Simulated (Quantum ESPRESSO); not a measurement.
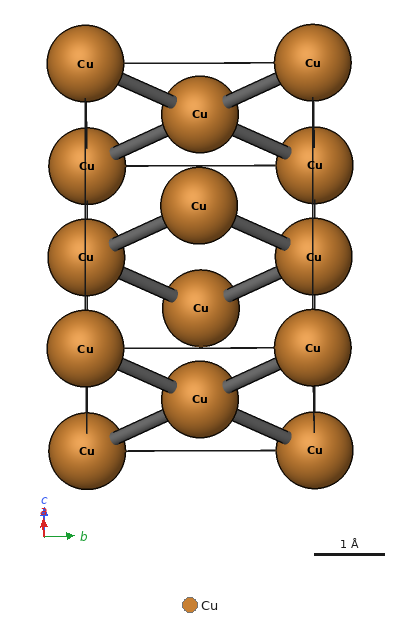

Fig. 1: The structure (ball-and-stick view of the cell 4 times as large as that of the calculation, set on its symmetry axes, seen at an oblique angle). An atom can appear more than once, as a periodic image. Near neighbours in the periodic cell (some may lie outside the picture): Cu has 4 Cu at 2.29 Å.

Single-point calculation, with input and output: Cu

- system: Cu (1 atom in the cell)
- method: Kohn-Sham DFT of a periodic cell, PBEsol, GBRV 1.5 PBEsol, no spin polarisation (Quantum ESPRESSO 7.5)

The structure was built on a prototype by a generator; it need not be a known phase.

## Output
```
This program is part of the open-source Quantum ESPRESSO suite
     for quantum simulation of materials; please cite
         "P. Giannozzi et al., J. Phys.:Condens. Matter 21 395502 (2009);
         "P. Giannozzi et al., J. Phys.:Condens. Matter 29 465901 (2017);
         "P. Giannozzi et al., J. Chem. Phys. 152 154105 (2020);
          URL
     in publications or presentations arising from this work. More details at

     Message from routine setup:
     using ibrav=0 with symmetry is DISCOURAGED, use correct ibrav instead

     G-vector sticks info
     --------------------
     sticks:   dense  smooth     PW     G-vecs:    dense   smooth      PW
     Sum         969     483    201                13137     4657    1217

     Using Slab Decomposition

     bravais-lattice index     =            0
     lattice parameter (alat)  =       5.3679  a.u.
     unit-cell volume          =      82.1390 (a.u.)^3
     number of atoms/cell      =            1
     number of atomic types    =            1
     number of electrons       =        19.00
     number of Kohn-Sham states=           16
     kinetic-energy cutoff     =      56.0000  Ry
     charge density cutoff     =     448.0000  Ry
     scf convergence threshold =      2.0E-10
     mixing beta               =       0.5000
     number of iterations used =            8  plain     mixing
     Exchange-correlation= SLA  PW   PSX  PSC
                           (   1   4  10   8   0   0   0)

     celldm(1)=   5.367887  celldm(2)=   0.000000  celldm(3)=   0.000000
     celldm(4)=   0.000000  celldm(5)=   0.000000  celldm(6)=   0.000000

     crystal axes: (cart. coord. in units of alat)
               a(1) = (   0.577350   0.816497   0.000000 )
               a(2) = (  -0.577350   0.816497   0.000000 )
               a(3) = (   0.000000   0.816497   0.563269 )

     reciprocal axes: (cart. coord. in units 2 pi/alat)
               b(1) = (  0.866025  0.612372 -0.887676 )
               b(2) = ( -0.866025  0.612372 -0.887676 )
               b(3) = (  0.000000 -0.000000  1.775352 )

     PseudoPot. # 1 for Cu read from file:
     cu_pbesol_v1.2.uspp.F.UPF
     Pseudo is Ultrasoft + core correction, Zval = 19.0
     Generated by new atomic code, or converted to UPF format
     Using radial grid of  867 points,  6 beta functions with:
                l(1) =   0
                l(2) =   0
                l(3) =   1
                l(4) =   1
                l(5) =   2
                l(6) =   2
     Q(r) pseudized with  8 coefficients,  rinner =    1.150   1.150   1.150
                                                       1.150   1.150

     atomic species   valence    mass     pseudopotential
     Cu               19.00    63.54600     Cu( 1.00)

      8 Sym. Ops., with inversion, found

   Cartesian axes

     site n.     atom                  positions (alat units)
         1        Cu     tau(   1) = (   0.0000000   0.0000000   0.0000000  )

     number of k points=   621  Methfessel-Paxton smearing, width (Ry)=  0.0073

     Number of k-points >= 100: set verbosity='high' to print them.

     Dense  grid:    13137 G-vectors     FFT dimensions: (  40,  40,  36)

     Smooth grid:     4657 G-vectors     FFT dimensions: (  25,  25,  25)

     Check: negative core charge=   -0.000002

     Initial potential from superposition of free atoms

     starting charge      18.0000, renormalised to      19.0000
     Starting wfcs are   13 randomized atomic wfcs +    3 random wfcs

     Self-consistent Calculation

     iteration #  1     ecut=    56.00 Ry     beta= 0.50
     Davidson diagonalization with overlap
     ethr =  1.00E-02,  avg # of iterations =  6.0

     total energy              =    -400.62980249 Ry
     estimated scf accuracy    <       5.61042305 Ry

     iteration #  2     ecut=    56.00 Ry     beta= 0.50
     Davidson diagonalization with overlap
     ethr =  1.00E-02,  avg # of iterations =  2.9

     total energy              =    -402.93576470 Ry
     estimated scf accuracy    <       6.05836713 Ry

     iteration #  3     ecut=    56.00 Ry     beta= 0.50
     Davidson diagonalization with overlap
     ethr =  1.00E-02,  avg # of iterations =  2.0

     total energy              =    -403.50497641 Ry
     estimated scf accuracy    <       0.36619109 Ry

     iteration #  4     ecut=    56.00 Ry     beta= 0.50
     Davidson diagonalization with overlap
     ethr =  1.93E-03,  avg # of iterations =  1.1

     total energy              =    -403.51584433 Ry
     estimated scf accuracy    <       0.13946127 Ry

     iteration #  5     ecut=    56.00 Ry     beta= 0.50
     Davidson diagonalization with overlap
     ethr =  7.34E-04,  avg # of iterations =  1.1

     total energy              =    -403.46168071 Ry
     estimated scf accuracy    <       0.15839124 Ry

     iteration #  6     ecut=    56.00 Ry     beta= 0.50
     Davidson diagonalization with overlap
     ethr =  7.34E-04,  avg # of iterations =  1.6

     total energy              =    -403.48778686 Ry
     estimated scf accuracy    <       0.00091544 Ry

     iteration #  7     ecut=    56.00 Ry     beta= 0.50
     Davidson diagonalization with overlap
     c_bands:  1 eigenvalues not converged
     ethr =  4.82E-06,  avg # of iterations =  3.4

     total energy              =    -403.48552298 Ry
     estimated scf accuracy    <       0.00618502 Ry

     iteration #  8     ecut=    56.00 Ry     beta= 0.50
     Davidson diagonalization with overlap
     ethr =  4.82E-06,  avg # of iterations =  3.0

     total energy              =    -403.48782151 Ry
     estimated scf accuracy    <       0.00437257 Ry

     iteration #  9     ecut=    56.00 Ry     beta= 0.50
     Davidson diagonalization with overlap
     ethr =  4.82E-06,  avg # of iterations =  1.1

     total energy              =    -403.48753942 Ry
     estimated scf accuracy    <       0.00148250 Ry

     iteration # 10     ecut=    56.00 Ry     beta= 0.50
     Davidson diagonalization with overlap
     ethr =  4.82E-06,  avg # of iterations =  1.1

     total energy              =    -403.48768564 Ry
     estimated scf accuracy    <       0.00007173 Ry

     iteration # 11     ecut=    56.00 Ry     beta= 0.50
     Davidson diagonalization with overlap
     ethr =  3.78E-07,  avg # of iterations =  2.0

     total energy              =    -403.48768263 Ry
     estimated scf accuracy    <       0.00010330 Ry

     iteration # 12     ecut=    56.00 Ry     beta= 0.50
     Davidson diagonalization with overlap
     ethr =  3.78E-07,  avg # of iterations =  1.0

     total energy              =    -403.48767337 Ry
     estimated scf accuracy    <       0.00006609 Ry

     iteration # 13     ecut=    56.00 Ry     beta= 0.50
     Davidson diagonalization with overlap
     ethr =  3.48E-07,  avg # of iterations =  1.0

     total energy              =    -403.48767526 Ry
     estimated scf accuracy    <       0.00001175 Ry

     iteration # 14     ecut=    56.00 Ry     beta= 0.50
     Davidson diagonalization with overlap
     ethr =  6.18E-08,  avg # of iterations =  1.0

     total energy              =    -403.48767496 Ry
     estimated scf accuracy    <       0.00000410 Ry

     iteration # 15     ecut=    56.00 Ry     beta= 0.50
     Davidson diagonalization with overlap
     ethr =  2.16E-08,  avg # of iterations =  1.0

     total energy              =    -403.48767500 Ry
     estimated scf accuracy    <       0.00000098 Ry

     iteration # 16     ecut=    56.00 Ry     beta= 0.50
     Davidson diagonalization with overlap
     ethr =  5.16E-09,  avg # of iterations =  1.0

     total energy              =    -403.48767500 Ry
     estimated scf accuracy    <       0.00000034 Ry

     iteration # 17     ecut=    56.00 Ry     beta= 0.50
     Davidson diagonalization with overlap
     ethr =  1.79E-09,  avg # of iterations =  1.0

     total energy              =    -403.48767499 Ry
     estimated scf accuracy    <       0.00000018 Ry

     iteration # 18     ecut=    56.00 Ry     beta= 0.50
     Davidson diagonalization with overlap
     ethr =  9.27E-10,  avg # of iterations =  1.0

     total energy              =    -403.48767499 Ry
     estimated scf accuracy    <       0.00000006 Ry

     iteration # 19     ecut=    56.00 Ry     beta= 0.50
     Davidson diagonalization with overlap
     ethr =  3.08E-10,  avg # of iterations =  1.0

     total energy              =    -403.48767499 Ry
     estimated scf accuracy    <          4.4E-09 Ry

     iteration # 20     ecut=    56.00 Ry     beta= 0.50
     Davidson diagonalization with overlap
     ethr =  2.32E-11,  avg # of iterations =  1.7

     total energy              =    -403.48767499 Ry
     estimated scf accuracy    <          7.5E-10 Ry

     iteration # 21     ecut=    56.00 Ry     beta= 0.50
     Davidson diagonalization with overlap
     ethr =  3.94E-12,  avg # of iterations =  1.3

     End of self-consistent calculation

     Number of k-points >= 100: set verbosity='high' to print the bands.

     the Fermi energy is    15.2530 ev

!    total energy              =    -403.48767499 Ry
     estimated scf accuracy    <          1.8E-10 Ry
     smearing contrib. (-TS)   =       0.00001301 Ry
     internal energy E=F+TS    =    -403.48768800 Ry

     The total energy is F=E-TS. E is the sum of the following terms:
     one-electron contribution =    -276.05168721 Ry
     hartree contribution      =     148.89701587 Ry
     xc contribution           =     -38.40499036 Ry
     ewald contribution        =    -237.92802630 Ry

     convergence has been achieved in  21 iterations

     Forces acting on atoms (cartesian axes, Ry/au):

     atom    1 type  1   force =     0.00000000    0.00000000    0.00000000

     Total force =     0.000000     Total SCF correction =     0.000000

     Computing stress (Cartesian axis) and pressure

          total   stress  (Ry/bohr**3)                   (kbar)     P=       10.79
   0.00114336   0.00000000   0.00000000          168.19        0.00        0.00
   0.00000000  -0.00187392   0.00000000            0.00     -275.66        0.00
   0.00000000   0.00000000   0.00095059            0.00        0.00      139.84

=------------------------------------------------------------------------------=
   JOB DONE.
=------------------------------------------------------------------------------=
```

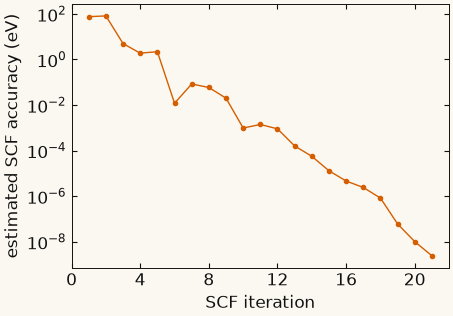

Fig. 2: Convergence of the self-consistent field: estimated SCF accuracy against the iteration. The field takes 21 iterations in all.

The run was set up as follows.

## Input file
```
&CONTROL
  calculation = 'scf'
  prefix = 'pwscf'
  outdir = './tmp'
  pseudo_dir = './pseudo'
  tprnfor = .true.
  tstress = .true.
  disk_io = 'nowf'
/
&SYSTEM
  ibrav = 0
  nat = 1
  ntyp = 1
  ecutwfc = 56
  ecutrho = 448
  nbnd = 16
  occupations = 'smearing'
  smearing = 'mp'
  degauss = 0.00734986
/
&ELECTRONS
  conv_thr = 2d-10
  electron_maxstep = 120
  mixing_beta = 0.5
/
ATOMIC_SPECIES
Cu    63.5460 cu_pbesol_v1.2.uspp.F.UPF
CELL_PARAMETERS angstrom
   1.6400000000    2.3193102423    0.0000000000
  -1.6400000000    2.3193102423    0.0000000000
   0.0000000000    2.3193102423    1.6000000000
ATOMIC_POSITIONS crystal
Cu     0.0000000000    0.0000000000    0.0000000000
K_POINTS automatic
16 16 16 0 0 0
```

Command:
```bash
OMP_NUM_THREADS=1 pw.x -in pw.in > pw.out
```

## Key numbers

- outcome: converged
- space group (tolerance 0.01 Å): Fmmm (69)
- electrons treated: 19
- free energy: −5489.7295 eV
- Fermi energy: 15.253 eV
- gap on the k-point mesh: none (metallic)
- pressure: 1.08 GPa
- largest force (length of the vector): under 0.001 eV/Å
- hardware: 1 thread of Arm Neoverse V1, 112 GiB of memory available, shared host
- wall time: 3.1 min
- peak memory: 0.16 GiB
